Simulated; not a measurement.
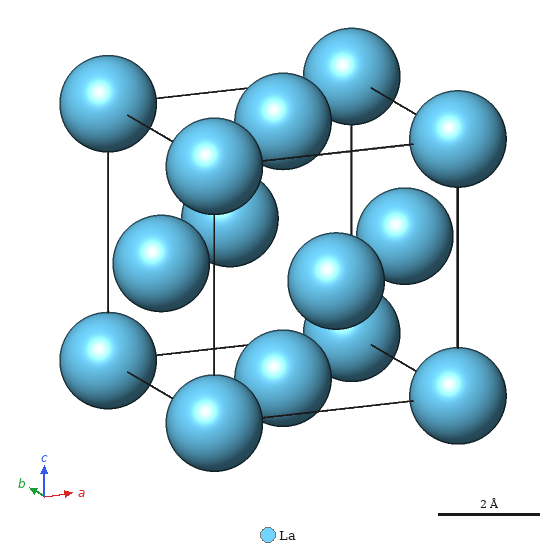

The figure gives a spheres-only picture of the atoms, viewed slightly off an axis. Lines trace the edges of the conventional unit cell.

La, face-centred cubic (Cu type), space group Fm-3m (No. 225), a = 5.280 Å, b = 5.280 Å, c = 5.280 Å, α = 90.00°, β = 90.00°, γ = 90.00°. It goes back to a random cell made by a generator, so it need not be a real form of the element. Earlier steps of the study may have refined or changed the cell and positions. A calculation with the program used it as input.

This one geometry was computed with an electronic-structure code (DFT, plane waves, PAW) at three levels of theory: r2SCAN, PBE and LDA.

Question: Which level gives the highest pressure at this volume, and what does that say about its equilibrium volume?

Answer: Highest: r2SCAN (0.1 GPa) and PBE (0.0 GPa), which points to the largest equilibrium volume. Lowest, with the smallest volume: LDA (-3.4 GPa). Levels within 0.5 GPa of each other can't be told apart.

Question: How does the band gap change with the level of theory?

Answer: All levels give a metal.

Question: Collect the results in a table.

Answer:
| level | cutoff (eV) | k-mesh of the run's cell | gap (eV) | pressure (GPa) |
| --- | --- | --- | --- | --- |
| r2SCAN | 500 | 18×18×18 | metal | 0.1 |
| PBE | 420 | 18×18×18 | metal | 0.0 |
| LDA | 420 | 18×18×18 | metal | -3.4 |

Gaps are taken on the k-mesh, the band path or extra points of each run.

Wall times: PBE single point, 9.4 s; LDA single point, 9.4 s; r2SCAN single point, 18 s. They ran on one thread of Arm Neoverse V2. Launch command: `dft run input.yaml --threads 1 --pin off --max-ram 2560MiB --backend cpu --events-out ev --progress --plain --runs-dir out`. This isn't a like-for-like benchmark. The hosts were shared, and the program was a development build.
